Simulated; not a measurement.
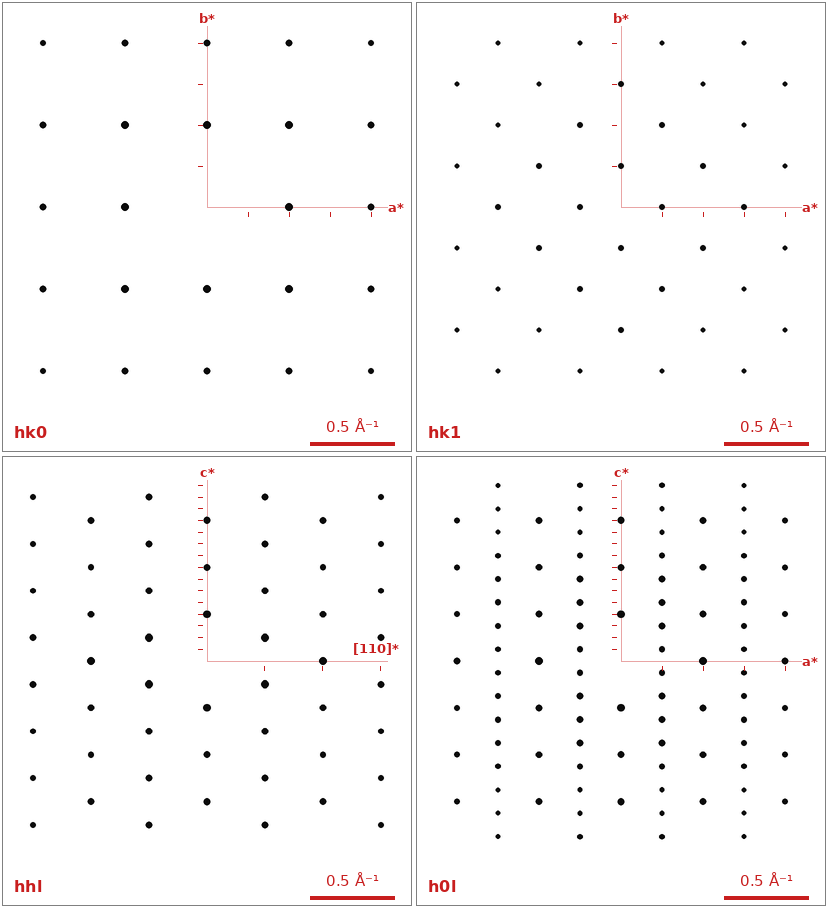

Four undistorted layers of reciprocal space, calculated for a single crystal (X-rays, kinematic |F|², B = 0.5 Å²). Tick marks count the reciprocal lattice steps of the conventional cell along each axis.

The compound is ThSi2. Structure: the geometry relaxed at fixed volume with DFT PBEsol, scalar-relativistic, plane waves, PAW.

What cell do the layers give?

Answer. a* = 0.244, b* = 0.244, c* = 0.070 Å⁻¹; the cell is tetragonal with a = 4.09 Å, c = 14.33 Å.

List the systematic absences.

Answer. Reflections are present only under these conditions. hkl: h + k + l = 2n; hk0: h = 2n, k = 2n; h0l: h + l = 2n; hhl: 2h + l = 4n; h00: h = 2n; 00l: l = 4n. The lattice is body-centred (I). Further gaps, such as 2 0 2, 2 0 6, 2 0 10, come from atoms on special positions, not from the group's general conditions.

Which space groups fit?

Answer. The intensities have Laue symmetry 4/mmm (the hk0 layer shows 4mm, hk1 shows 4mm). With these conditions only I4_1/amd (No. 141) fits.

Timing: a run of the PBEsol fixed-volume relaxation behind this (6 atoms in its input) needed 7.8 s of wall time on 4 threads of Intel Xeon Platinum 8559C (Emerald Rapids), with a peak memory of 0.65 GiB. The host was shared, and the program was a development build.
